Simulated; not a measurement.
## TiO2: band-structure calculation

System: TiO2 (R-3m, 3 atoms in the cell).
Method: DFT, PBE, plane waves, PAW, no spin polarisation.

The structure was built on a prototype by a generator. The geometry comes from this level: r2SCAN (a point of a series of strains). It belongs to a series of runs on one base structure; here: shear_111 strain -0.5%. Figures and captions count atoms from 1; the log counts them from 0 in places.

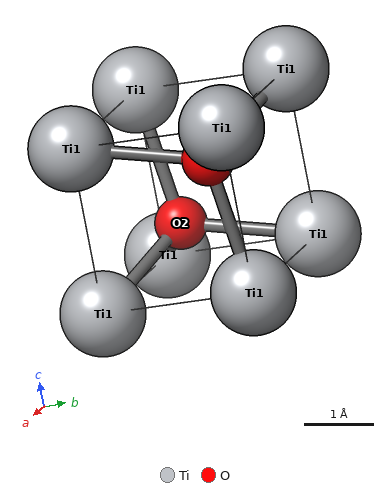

Figure 1. The input geometry (ball-and-stick view of the cell of the calculation, seen slightly off an axis; atoms are numbered from 1 in the order of the input).

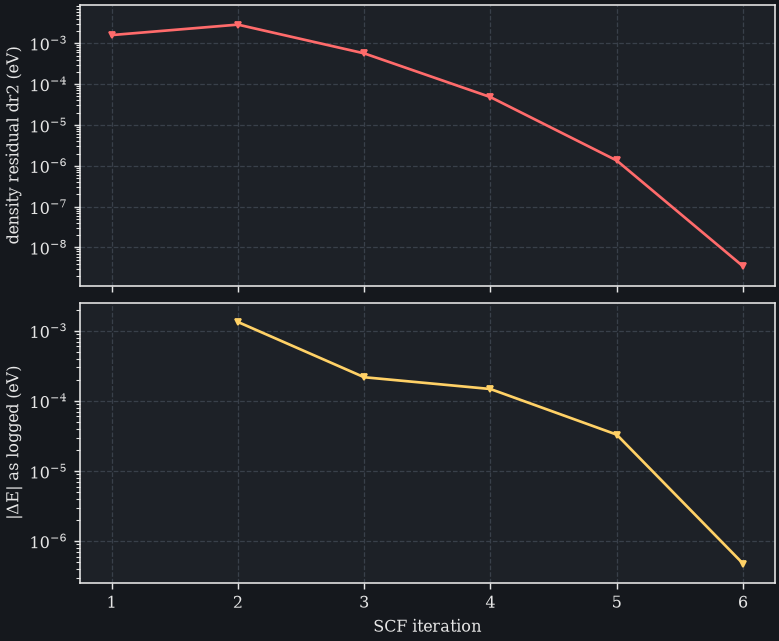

Figure 2. Convergence of the self-consistent field: density residual dr2 and size of the energy change against the SCF iteration. The residual falls almost steadily, with no more than small rises.

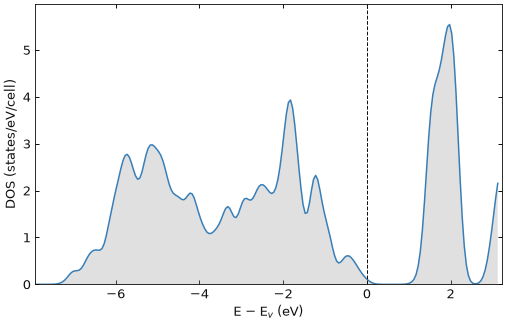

Figure 3. Density of states (the curve is built from the levels of the k mesh with Gaussians 0.3 eV wide, which also blur the band edges), with energies from the valence-band top. There is a gap of 1.15 eV on the k-point mesh. Small ripples come from the finite k-point mesh.

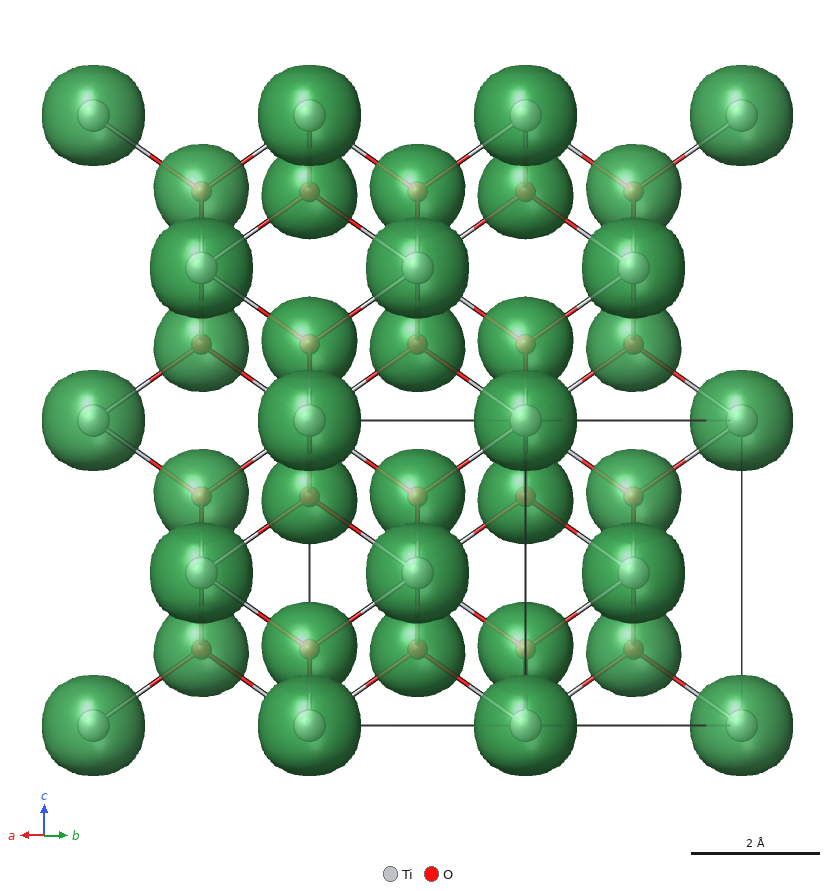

Figure 4. Isosurface of the valence electron density at 1 e/Å³ (green), seen along [110]. Sticks mark near contacts. The outline is the cell set on symmetry axes. At this value the density breaks into separate islands; it holds about 70 % of the electrons treated as valence (semicore included). It is pinched off along the Ti–O (2.07 Å) contacts. On the grid the lowest density along these lines, outside the cores, is 0.56 e/Å³ (Ti–O, 2.07 Å). The fields are those of the smooth PAW valence density.

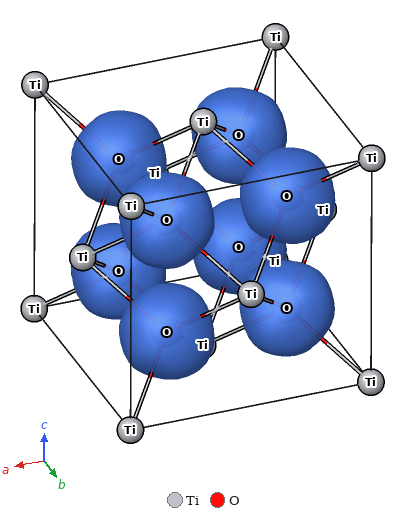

Figure 5. Isosurface of the ELF at 0.6 (blue), seen at an oblique angle. Core shells and regions of very low density are left out. Sticks mark near contacts. The outline is the cell set on symmetry axes. Profiles from the grid: Ti–O (2.07 Å): the ELF is about 0.20 at the midpoint.

The input that produced these results follows, with the program's output.

**Input file**
```yaml
crystal:
  lattice:
    - [-0.0079894242, 2.3888378284, 2.3888378284]
    - [2.3888378284, -0.0079894242, 2.3888378284]
    - [2.3888378284, 2.3888378284, -0.0079894242]
  atoms:
    - { symbol: Ti, position: [0.0, 0.0, 0.0] }
    - { symbol: O, position: [0.250198181, 0.250198181, 0.250198181] }
    - { symbol: O, position: [0.749801819, 0.749801819, 0.749801819] }
kpoints:
  mp_grid: { grid: [10, 10, 10] }
  band_path:
    path:
      - [0.0, 0.0, 0.0]
      - [0.5, 0.0, 0.5]
      - [0.625, 0.25, 0.625]
      - [0.375, 0.375, 0.75]
      - [0.5, 0.5, 0.5]
      - [0.5, 0.25, 0.75]
      - [0.0, 0.5, 0.5]
    npoints: 1
hamiltonian:
  xc: pbe
scf:
  occupations: { method: fermi_dirac, width: 0.02 }
  n_extra_bands: 4
output:
  forces: true
  stress: true
  eigenvalues: true
  write_density: true
  write_potential: true
  elf: true
  volumetric_format: npy
```

Launch command:
```bash
dft run input.yaml --threads 2 --pin off --max-ram 2211MiB --backend cpu --events-out ev --progress --plain --runs-dir out
```

**Output**
```
scf.n_extra_bands = 4 over 12 filled bands (N_el = 24.0): the run solves 16 bands
Engine: dft, x86_64-unknown-linux-gnu
Pseudopotentials: kind: paw
Pseudopotential: Ti, paw, valence charge 12, recommended cutoff 420 eV (normal), Ti.paw
Pseudopotential: O, paw, valence charge 6, recommended cutoff 420 eV (normal), O.paw
Functional definition: PBE
  parameter kappa = 0.804
  parameter beta = 0.06672455060314922
  exchange = pbe_x(kappa = kappa, mu = beta*pi^2/3)
  correlation = pbe_c(beta = beta)
Crystal: 3 atoms, lattice volume = 27.401 Å³
Basis set: ecut = 420 eV, 531 PW (Γ), exchange–correlation on 48×48×48 points (8 copies of the dense FFT grid, shifted against one another)
Bands: 16, of which v1, the nominal top of the filled ones, is band 12 counted from 1 (11 counted from 0)
Symmetry: 12 space group operations
Space group: R-3m (ITA 166), of the structure as read, at distance tolerance 3.0e-5 Å
k-points: 116 of 1000
Non-local potential: Ti, projectors of the file, l = 0: 3, l = 1: 2, l = 2: 3, l = 3: 1
Non-local potential: O, projectors of the file, l = 0: 2, l = 1: 2, l = 2: 1
PAW form: soft (Blöchl's): semilocal exchange-correlation on the pseudo side does not see the compensation charge
PAW one-centre angular grid: Ti, 590 points (default); XC on 64 Gauss nodes
PAW one-centre angular grid: O, 110 points (default); XC on 64 Gauss nodes
Initial density: superposition of atomic densities (neutral atoms: chi_scale 0, normalization atom), corrected by the library's trained network
Initial wavefunctions: pseudopotential atomic-orbital guess
Functional: x = pbe(κ = 0.804, μ = 0.2195149727645171), c = pbe(β = 0.06672455060314922)
SCF iter   1: F=—  HF=-3637.815310 eV  |F-HF|=—  |Δ(HF+E_count)|=         —  Δρ=3.61e-3  dr2=1.59e-3  ethr=1.77e-3  ⟨swp⟩=5.5  Hψ=8221  notcnv=0
preconditioner: auto → none  [insulator: Δε(μ)=1.170 eV  Ē_g=10.004 eV  σ=0.020 eV  W_gap=1.00  n_scr=14 (ndim 8)  ℏωp=28.4 eV  f_vac=0.023  D(μ)=0.00/eV (n_scr^D=0)  ε∞_Penn≈9.0]
SCF iter   2: F=—  HF=-3637.816648 eV  |F-HF|=—  |Δ(HF+E_count)|=   1.34e-3  Δρ=3.58e-3  dr2=2.87e-3  ethr=6.61e-6  ⟨swp⟩=2.1  Hψ=4062  notcnv=0
SCF iter   3: F=—  HF=-3637.816430 eV  |F-HF|=—  |Δ(HF+E_count)|=   2.18e-4  Δρ=1.73e-3  dr2=5.68e-4  ethr=6.61e-6  ⟨swp⟩=2.1  Hψ=3138  notcnv=0
SCF iter   4: F=—  HF=-3637.816578 eV  |F-HF|=—  |Δ(HF+E_count)|=   1.48e-4  Δρ=5.03e-4  dr2=4.82e-5  ethr=2.37e-6  ⟨swp⟩=2.0  Hψ=2818  notcnv=0
SCF iter   5: F=—  HF=-3637.816611 eV  |F-HF|=—  |Δ(HF+E_count)|=   3.31e-5  Δρ=8.11e-5  dr2=1.35e-6  ethr=2.01e-7  ⟨swp⟩=2.5  Hψ=2494  notcnv=0
SCF iter   6: F=-3637.816612 eV  HF=-3637.816612 eV  |F-HF|=5.17e-9  |Δ(HF+E_count)|=   4.79e-7  Δρ=6.68e-6  dr2=3.47e-9  ethr=4.17e-10  ⟨swp⟩=6.2  Hψ=11128  notcnv=0
SCF 1 converged in 6 iterations: F = -3637.816612 eV  dr2 = 3.47e-9
  greatest PAW one-centre occupation: 0.999 electrons in one spin orbital (limit 2), on the Ti atom at site 0 (counted from 0), in its partial waves of l = 0
NSCF: frozen V_eff on 7 k-points
SCF converged after 6 iterations
Free energy (F): -3637.816612 eV
Harris-Foulkes:  -3637.816612 eV  (|F-HF|=5.17e-9)
Internal energy: -3637.816612 eV  (E = F + TS)
E sigma→0 (E₀):  -3637.816612 eV
Fermi energy:    12.913999 eV
--- Per-component energies (eV) ---
  E_band       = -136.737102
  E_kinetic    = 625.358848
  E_local      = -1286.939149  (includes V_loc(G=0)·N_el)
  E_nonlocal   = 98.810902
  E_hartree    = 488.515307
  E_xc         = -247.331808
  E_vxc        = -313.413572  (∫ρ·V_xc dr)
  E_paw        = -1360.818041  (= ΣΔE_a)
  E_vpaw       = -237.590510  (= ΣTr[D̂ρ^β])
  E_aug_tail   = 0.005068  (compensation charges beyond the density's cutoff)
  E_ewald      = -1955.417738
  E_smearing   = -0.000000  (= −TS)
  E_closure    = -0.000000  (closes the sum)
  Σ components = -3637.816612   (vs F -3637.816612, Δ=0.00e0)
--- Forces (eV/Å), atoms counted from 1 ---
  atom   1  Ti     0.00000000     0.00000000     0.00000000
  atom   2  O      0.00202771     0.00202771     0.00202771
  atom   3  O     -0.00202771    -0.00202771    -0.00202771
  max |Σ_I F_I| component: 9.11e-18 eV/Å
--- Stress (GPa, compression-positive) ---
        7.285460       0.113609       0.113609
        0.113609       7.285460       0.113609
        0.113609       0.113609       7.285460
  P = ⅓ Tr σ = 7.2855 GPa (72.855 kbar)
--- Band table (eV; the first three rows and the last of 116) ---
  k-point 0: bands = ["-45.3647", "-21.4564", "-21.4554", "-21.4554", "-7.4307", "-3.5584", "6.2665", "6.2665", "6.2834", "11.4484", "11.4634", "11.4634", "13.4851", "13.4851", "17.7648", "17.7648"]
  k-point 1: bands = ["-45.3624", "-21.4816", "-21.4594", "-21.4584", "-7.3085", "-3.7040", "6.3610", "6.3752", "6.5418", "11.1645", "11.1764", "11.1845", "13.7064", "13.7068", "17.4700", "17.6683"]
  k-point 2: bands = ["-45.3564", "-21.5489", "-21.4674", "-21.4662", "-6.9739", "-4.0668", "6.6190", "6.6306", "7.2381", "10.5261", "10.6300", "10.6318", "14.0225", "14.0268", "16.7023", "17.4691"]
  k-point 115: bands = ["-45.3398", "-21.7238", "-21.4881", "-21.4881", "-5.8400", "-5.0747", "7.3660", "7.3660", "8.9315", "9.0231", "9.7790", "9.7790", "13.8419", "13.8419", "15.2810", "17.3474"]
```

**File rho_z.tsv**
```
# z_ang	rho[e/angstrom^3]
# format = dft-planar-average/11
# lattice	-0.007989424	2.388837828	2.388837828
# lattice	2.388837828	-0.007989424	2.388837828
# lattice	2.388837828	2.388837828	-0.007989424
# sites	3
# site	22	0.000000000	0.000000000	0.000000000
# site	8	1.193366819	1.193366819	1.193366819
# site	8	3.576319413	3.576319413	3.576319413
0.000000	1.357573e0
0.140764	1.338743e0
0.281528	1.286310e0
0.422292	1.207785e0
0.563056	1.111524e0
0.703820	1.007887e0
0.844584	9.033205e-1
0.985348	7.949097e-1
1.126112	6.752431e-1
1.266876	5.473512e-1
1.407640	4.333213e-1
1.548404	3.586449e-1
1.689168	3.336302e-1
1.829932	3.586449e-1
1.970696	4.333213e-1
2.111460	5.473512e-1
2.252224	6.752431e-1
2.392988	7.949097e-1
2.533752	9.033205e-1
2.674516	1.007887e0
2.815280	1.111524e0
2.956044	1.207785e0
3.096808	1.286310e0
3.237572	1.338743e0
```

**File v_z.tsv**
```
# z_ang	v_es[eV]	v_tot[eV]
# format = dft-planar-average/11
# xc	pbe
# density_cutoff_ev	1680
# datasets	Ti=:simpson_from_first_knot:soft	O=:simpson_from_first_knot:soft
# lattice	-0.007989424	2.388837828	2.388837828
# lattice	2.388837828	-0.007989424	2.388837828
# lattice	2.388837828	2.388837828	-0.007989424
# sites	3
# site	22	0.000000000	0.000000000	0.000000000
# site	8	1.193366819	1.193366819	1.193366819
# site	8	3.576319413	3.576319413	3.576319413
0.000000	2.635491e0	-1.113542e1
0.140764	2.175348e0	-1.158500e1
0.281528	1.508226e0	-1.218698e1
0.422292	1.240295e0	-1.226465e1
0.563056	1.446136e0	-1.169490e1
0.703820	2.246455e0	-1.037724e1
0.844584	3.664959e0	-8.319808e0
0.985348	5.583966e0	-5.741331e0
1.126112	7.730230e0	-3.126585e0
1.266876	9.787565e0	-7.277690e-1
1.407640	1.160737e1	1.495369e0
1.548404	1.320088e1	3.373124e0
1.689168	1.396861e1	4.204430e0
1.829932	1.320088e1	3.373124e0
1.970696	1.160737e1	1.495369e0
2.111460	9.787565e0	-7.277690e-1
2.252224	7.730230e0	-3.126585e0
2.392988	5.583966e0	-5.741331e0
2.533752	3.664959e0	-8.319808e0
2.674516	2.246455e0	-1.037724e1
2.815280	1.446136e0	-1.169490e1
2.956044	1.240295e0	-1.226465e1
3.096808	1.508226e0	-1.218698e1
3.237572	2.175348e0	-1.158500e1
```

**Results in brief**

```tsv
quantity	value
outcome	converged
space group (tolerance 0.01 Å)	R-3m (166)
electrons treated	24
free energy	−3637.8166 eV
Fermi energy	12.914 eV
gap on the k-point mesh	1.15 eV
pressure	7.29 GPa
largest force (length of the vector)	0.004 eV/Å
hardware	2 threads of an x86-64 CPU, shared host
wall time	5.5 s (CPU time 7.6 s)
peak memory	0.36 GiB
```

The cell is under a pressure of 7.3 GPa at this level, so it is not at its volume of zero pressure.
